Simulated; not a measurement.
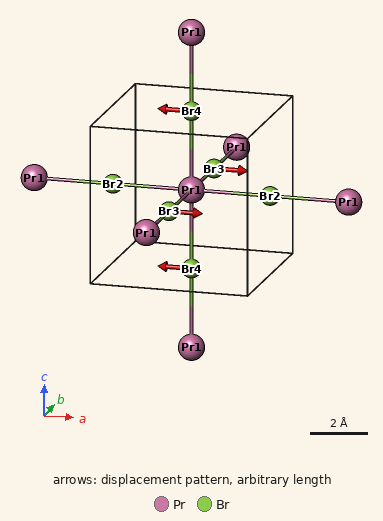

One vibrational mode of a crystal of PrBr3 (a generated structure) at the zone centre. The red arrows are the displacements of the atoms (eigenvector over the root of the mass), of arbitrary overall length and sign. The picture is a ball-and-stick view of the cell of the calculation, seen slightly off an axis.

The calculation used an electronic-structure code, DFT PBE, scalar-relativistic, plane waves, PAW; 4f electrons in the core of a trivalent norm-conserving potential. Settings: plane-wave cutoff 660 eV; k-point mesh 4 × 4 × 4; occupations fixed; no spin polarisation.

Frequencies are those without the non-analytic (LO–TO) term.

Describe the mode and give its frequency.

This is the T₂u mode (triply degenerate; one member of the set is drawn) at 24 cm⁻¹, the lowest optical level, silent by symmetry (neither infrared- nor Raman-active). The Pr atoms stay at rest; atoms of one kind move against one another, with no net shift of their sublattice; the Br–Pr bond lengths don't change to first order, so for these it is a bending, tilting or sliding motion.

Cost: the PBE phonon run behind this needed 2.7 min (wall time) on one thread of Intel Xeon at 2.7 GHz, with a peak memory of 1.4 GiB. The command was `dft run input.yaml --threads 1 --pin off --max-ram 2560MiB --backend cpu --events-out ev --progress --plain --runs-dir out`. The host was shared, so the time is rough. The program was a development build.
